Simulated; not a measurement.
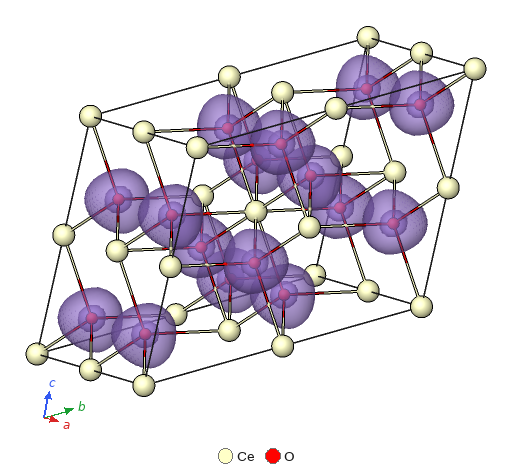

Figure 1: CeO2. Isosurface of the electron localisation function at 0.7 (purple), seen slightly off an axis. Core shells and regions of very low density are left out. Sticks mark near contacts.

Space group Fm-3m; a generated structure, not necessarily the stable one; built by placing these elements on a known structure type; computed without spin polarisation; Hubbard U of 4 eV on Ce f only.

The calculation used an electronic-structure code, DFT PBE+U, scalar-relativistic, plane waves, PAW.

In a PAW calculation such maps are meaningful between the atoms, not at the nuclei.

```cif
data_structure
_symmetry_space_group_name_H-M 'P 1'
_symmetry_Int_Tables_number 1
_cell_length_a 7.7357
_cell_length_b 7.7357
_cell_length_c 7.7357
_cell_angle_alpha 60.000
_cell_angle_beta 60.000
_cell_angle_gamma 60.000
_cell_volume 327.33
loop_
_atom_site_label
_atom_site_type_symbol
_atom_site_fract_x
_atom_site_fract_y
_atom_site_fract_z
_atom_site_occupancy
Ce1 Ce 0.00000 0.00000 0.50000 1
Ce2 Ce 0.00000 0.50000 0.50000 1
Ce3 Ce 0.00000 0.00000 0.00000 1
Ce4 Ce 0.00000 0.50000 0.00000 1
Ce5 Ce 0.50000 0.00000 0.50000 1
Ce6 Ce 0.50000 0.50000 0.50000 1
Ce7 Ce 0.50000 0.00000 0.00000 1
Ce8 Ce 0.50000 0.50000 0.00000 1
O1 O 0.12500 0.62500 0.12500 1
O2 O 0.12500 0.12500 0.12500 1
O3 O 0.12500 0.62500 0.62500 1
O4 O 0.12500 0.12500 0.62500 1
O5 O 0.62500 0.62500 0.12500 1
O6 O 0.62500 0.12500 0.12500 1
O7 O 0.62500 0.62500 0.62500 1
O8 O 0.62500 0.12500 0.62500 1
O9 O 0.37500 0.87500 0.37500 1
O10 O 0.37500 0.37500 0.37500 1
O11 O 0.37500 0.87500 0.87500 1
O12 O 0.37500 0.37500 0.87500 1
O13 O 0.87500 0.87500 0.37500 1
O14 O 0.87500 0.37500 0.37500 1
O15 O 0.87500 0.87500 0.87500 1
O16 O 0.87500 0.37500 0.87500 1
```

What do the ELF domains correspond to?

At this value the surface marks out 16 regions wrapped around O (the valence shell of each), counted in one cell of 24 atoms. Any copies at cell faces, edges or corners count once. Along the contacts the grid gives the following. Ce–O (2.37 Å): the ELF peaks at about 0.85 in the valence shell of O, 0.6 Å from its nucleus, and drops to about 0.20 between the two atoms; no shared electron pair shows on this line.

Metal or insulator at this level of theory?

It is gapped, with a Kohn–Sham gap of 2.2 eV at the computed k-points (the band edges may lie off the mesh, which would make the gap smaller).

The PBE+U single point behind this (24 atoms in its input) took 18 s of wall time on 8 threads of Arm Neoverse V1, with a peak memory of 2.2 GiB. Command: `dft run input.yaml --threads 8 --pin off --max-ram 14336MiB --backend cpu --events-out ev --progress --plain --runs-dir out`. The host was shared, and the program was a development build.
